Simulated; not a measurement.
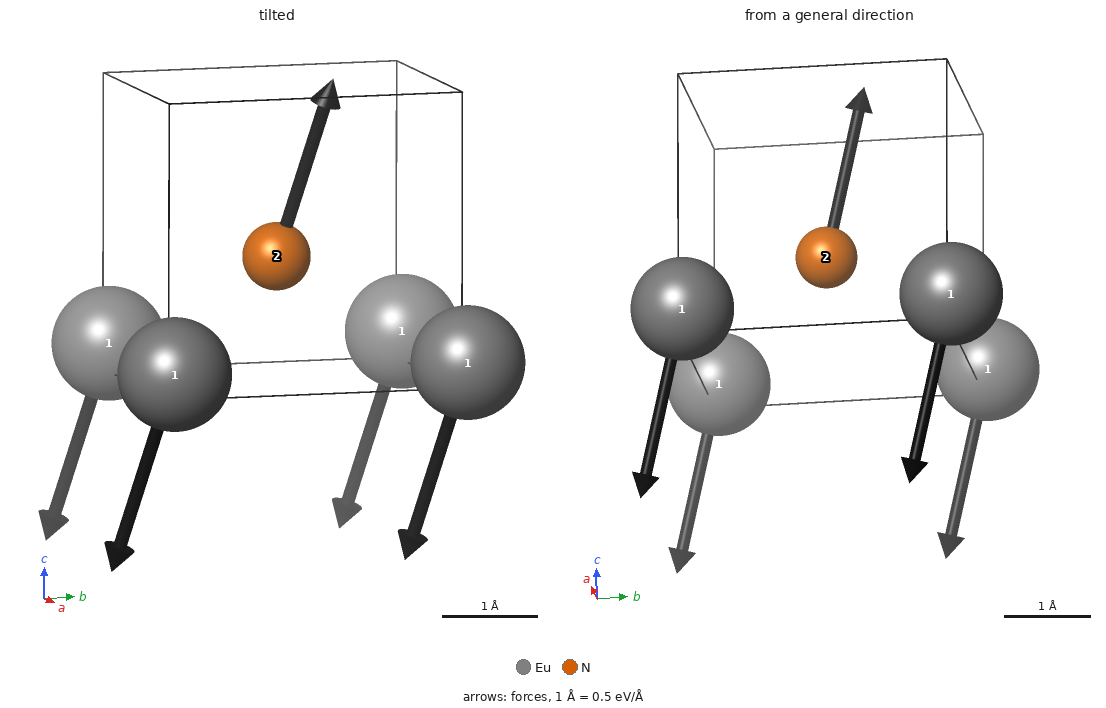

Crystal structure, spheres-only style, seen slightly off an axis and from a general direction. Thin lines show the simulation cell, with boundary atoms drawn in all their periodic places. The arrows are the computed forces on the atoms.

System: EuN. Level of theory and settings: unnamed code, DFT PBE+U, scalar-relativistic, plane waves, PAW, E_cut = 420 eV, the zone sampled with 10×10×10 points, Gaussian smearing of 0.05 eV, U_eff = 6.00 eV on Eu f, collinear spins.

### Is this an equilibrium geometry?

No. The atoms still feel forces of up to about 0.85 eV/Å, far above a usual threshold of 0.01 to 0.03 eV/Å.

### Identify the atom with the maximum force.

Eu1 and N2, about 0.85 eV/Å.

The structure comes from a structure type filled with these elements by a generator (whether the compound takes this form wasn't checked). The cell was then strained or its atoms displaced on purpose. A calculation with the program used it as input.

The PBE+U single point behind this (2 atoms in its input) needed 85 s (wall time) on 2 threads of Arm Neoverse V2, with a peak memory of 0.9 GiB. The host was shared, and the program was a development build.
